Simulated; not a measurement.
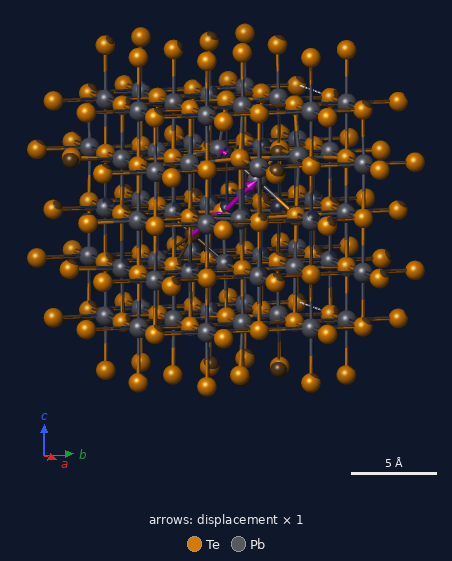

This is a relaxation of a defect cell of composition Te32Pb33 (cell charge +1). The starting structure is drawn faded, the final one solid; purple arrows show the displacements, at their true length.

A ball-and-stick model of the cell of the calculation (origin shifted), seen slightly off an axis.

Theory: DFT, PBEsol, PAW, plane waves. Set-up: plane-wave cutoff 420 eV; k-point mesh 1 × 1 × 1; mesh shifted by (0.25, 0.25, 0.25); collinear spin; atoms relaxed in a fixed cell; force threshold 0.03 eV/Å; at most 80 steps.

### What did the optimiser do to the structure, and how much energy did it gain?

Over 18 geometry steps the energy falls by 4.683 eV per cell of the calculation. The largest force component goes from 1.7 to 0.022 eV/Å. The atom that moves furthest is a Pb atom (2.72 Å roughly along [1 1 1]). By element the largest moves are Pb 2.72 Å, Te 2.45 Å. The lattice vectors keep their values. Some distances before and after: Pb–Te 2.816 → 5.358 Å, Pb–Te 5.318 → 3.535 Å, Pb–Te 5.283 → 3.535 Å, Te–Te 2.771 → 4.389 Å. New bonds form: Pb–Te (4.54 → 2.99 Å), Pb–Te (4.55 → 3.24 Å), Pb–Te (4.57 → 2.99 Å). Bonds break: Pb–Te (2.82 → 5.36 Å), Te–Te (2.77 → 4.39 Å), Te–Te (2.79 → 4.39 Å). Among the angles between lasting bonds that change: Te–Pb–Pb 179.7° → 113.8°, Pb–Te–Pb 71.1° → 128.6°, Te–Pb–Te 125.6° → 178.8°. The run took 68 s on 1 × NVIDIA GB300 Max-Q with 8 threads of Arm Neoverse-V2, peak memory 2.6 GiB.

Limits of the set-up: the cell is charged, on a uniform background, and energies carry no finite-size correction.
